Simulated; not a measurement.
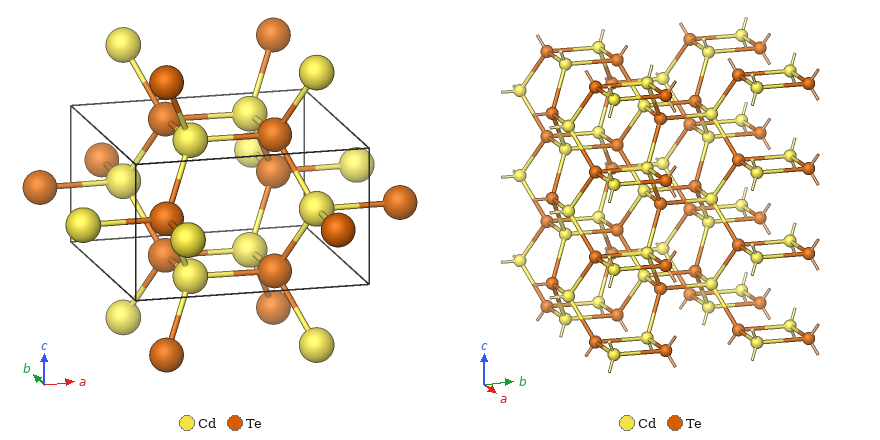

Left: the structure. Right: its underlying net. Nodes are coloured by element. Edges to nodes outside the piece are drawn as stubs.

System CdTe (space group P4_2/mnm, No. 136); source of the atomic positions: the end point of a relaxation with DFT PBE, scalar-relativistic, plane waves, PAW; the starting structure was generated, so it need not be a known form of this composition.

Bonds are taken as Cd–Te below 3.3 Å; no other contact counts. Simplification: prune 0- and 1-connected atoms, fold 2-connected ones into links.

The result is a uninodal 4-connected, three-periodic net: Cd and Te are 4-connected nodes. It is a single net, without interpenetration.

| node | links | point symbol | coordination sequence |
| --- | --- | --- | --- |
| Cd and Te | 4 | 4·6⁵ | 4 11 24 41 62 90 122 157 |

Time and hardware: the PBE cell relaxation behind this (8 atoms in its input) took 2.5 min on one thread of Intel Xeon at 2.5 GHz (Skylake/Cascade Lake), with a peak memory of 0.81 GiB. The host was shared with other jobs. The program was a development build.
